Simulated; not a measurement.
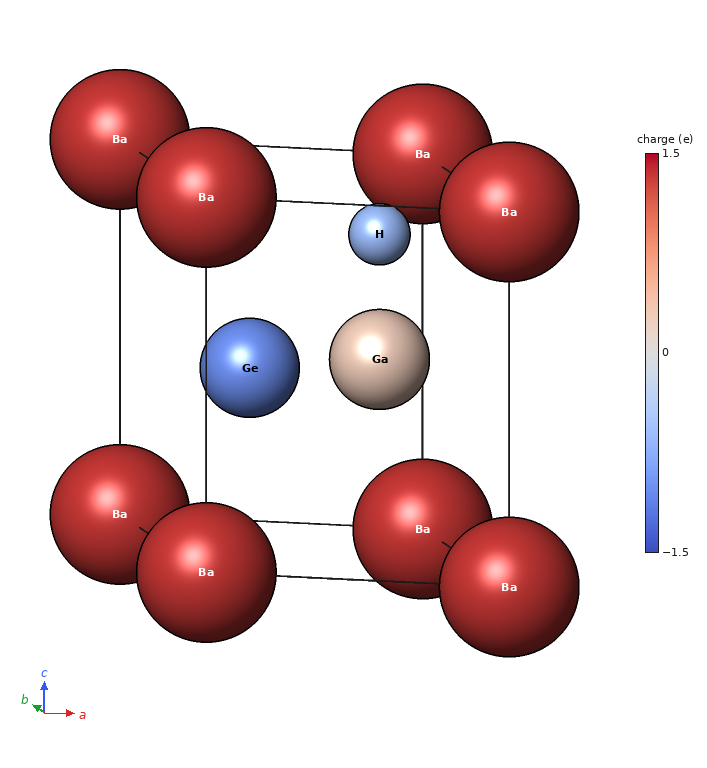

An orthographic spheres-only view of the structure, slightly off an axis. The box is the simulation cell; atoms on or close to its faces, edges and corners are drawn wherever they repeat. The atoms of this BaGaGeH cell are coloured by their Bader charge.

Theory: DFT, PAW plane waves, r2SCAN. Numerical settings: 500 eV cutoff, a 7×7×5 mesh of k-points, Gaussian smearing of 0.043 eV, no spin polarisation.

Which atoms are positive and which negative?

Answer. Most positive: Ba; most negative: Ge. Charges: about Ba +1.3 e; Ga +0.3 e; Ge -1.0 e; H -0.6 e.

Note that this is a generated cell, made by putting these elements into a known structure type (the compound may or may not exist in this form), and that it hasn't been relaxed. It was run through an electronic-structure code as a DFT input.

The run behind this (4 atoms in its input) took 73 s (wall time) on one thread (processor not recorded). The program was a development build.
